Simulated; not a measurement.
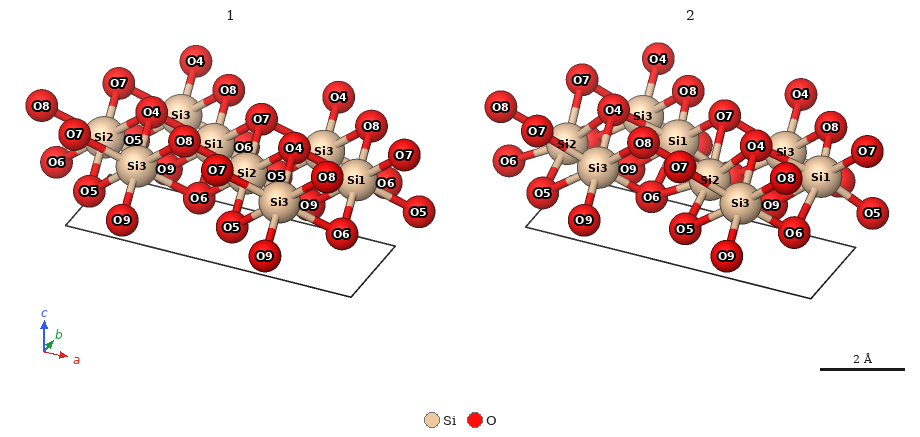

Two geometries of a free-standing layer of SiO2 (a generated structure, set up in P1) (coarse preliminary run), drawn at one scale. One is the start of a relaxation, the other its converged end. The picture is a ball-and-stick view of the 2 × 1 repeat of the cell, outlined in the plane, without the vacuum, seen slightly off an axis.

Theory: DFT PBE, scalar-relativistic, plane waves, PAW. Set-up: plane-wave cutoff 420 eV; k-point mesh 3 × 3 × 1; occupations gaussian; smearing width 0.1 eV; no spin polarisation; cell and atoms relaxed; force threshold 0.025 eV/Å; at most 60 steps.

### Which one is relaxed?

Structure 1 is the relaxed one. The largest move relative to the cell and the layer's centre is that of O6, 0.20 Å at 76° to the normal (−c side). Largest moves by element: O 0.20 Å, Si 0.17 Å. In the plane the drawn cell goes a 9.349 → 9.347 Å (0.0 %), b 4.697 → 4.674 Å (−0.5 %). Among the contacts that change: Si3–O6 1.582 → 1.807 Å, Si1–O6 2.009 → 1.807 Å, Si2–O7 1.979 → 1.807 Å, Si1–O5 1.637 → 1.807 Å. Among the angles between lasting bonds that change: O4–Si2–O6 164.7° → 180.0°, O6–Si2–O9 109.8° → 96.6°, O5–Si2–O7 168.0° → 180.0°. After 4 accepted moves (5 points after the start) the energy has fallen by 203 meV per atom. The largest force component goes from 4.8 to 0.0016 eV/Å. The SCF was repeated once at an unchanged geometry on a basis and grid sized afresh for the cell, which shifted the energy by 0.2 meV per atom at most. The run took 2.4 min on 1 thread of Arm Neoverse N1, with other jobs on the host, peak memory 0.54 GiB.
